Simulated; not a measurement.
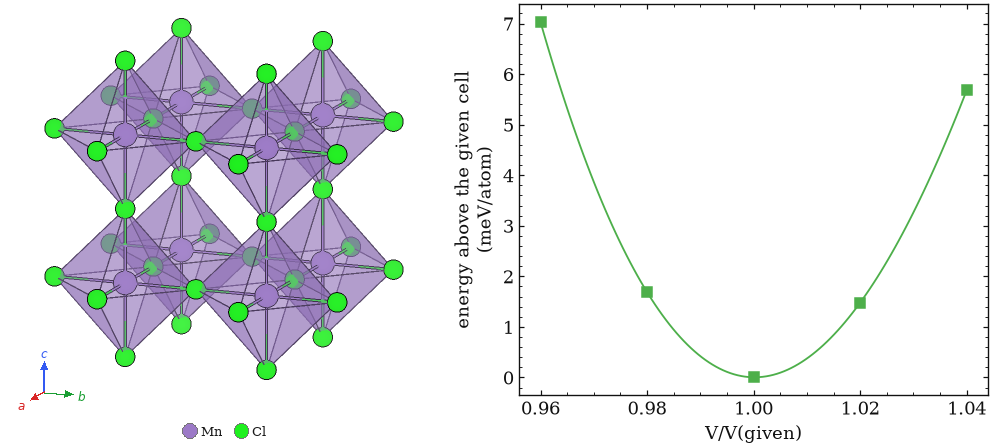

The picture above shows the energy above the given cell against V/V(given) for MnCl₃, space group Pm-3m (No. 221) (cell built by us, not taken from a database). The conventional cell is drawn beside the plot.

Cell as given: a = 4.663 Å, b = 4.663 Å, c = 4.663 Å, α = 90.00°, β = 90.00°, γ = 90.00°; 4 atoms.

Calculation: plane-wave density functional theory, PAW datasets, Gaussian smearing 0.05 eV: equation of state, the given cell scaled in volume with shape and atoms relaxed at each volume (as far as symmetry leaves them free); third-order Birch-Murnaghan fit. Level: PBEsol, collinear spin. The state reached is ferromagnetic.

PAW set soft_2; wave cutoff 420 eV; k mesh 6×6×6.

V(given) is 25.35 Å³/atom.

This calculation gives: equilibrium volume 25.35 Å³/atom and bulk modulus 49.8 GPa.

Now Mn is replaced by Gd on all its sites, which gives GdCl₃ in the same structure. What happens?

The equilibrium volume rises from 25.35 to 36.85 Å³/atom (+45 %) and the bulk modulus falls from 49.8 to 37.4 GPa (−25 %).

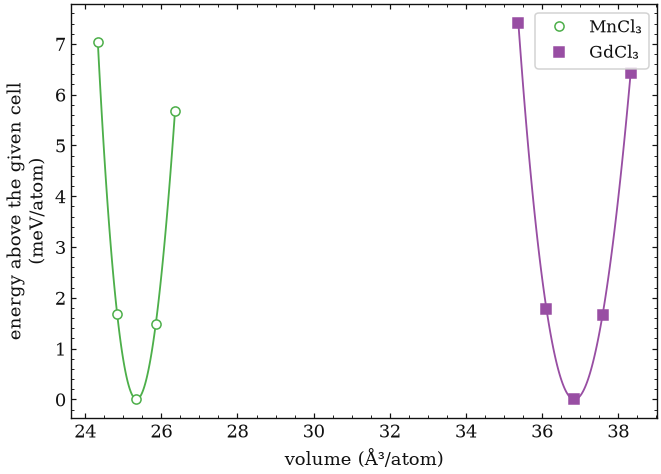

The two results together.

For MnCl₃, limits of the calculation: not tested for a lower state; the potential is rough where the density is thin (voids or gaps).

For GdCl₃, limits of the calculation: the potential is rough where the density is thin (voids or gaps).

V0 and the bulk modulus come from third-order Birch–Murnaghan fits.

Run times: 10 of the runs behind this (inputs of 4 atoms) took 4.5 to 21 s of wall time each (median 8.5 s), on 4 threads of Arm Neoverse N1 (where recorded). Launch command: `dft run input.yaml --threads 4 --pin off --max-ram 4096MiB --backend cpu --events-out ev --progress --plain --runs-dir out`. Some hosts were shared, and the program was a development build.
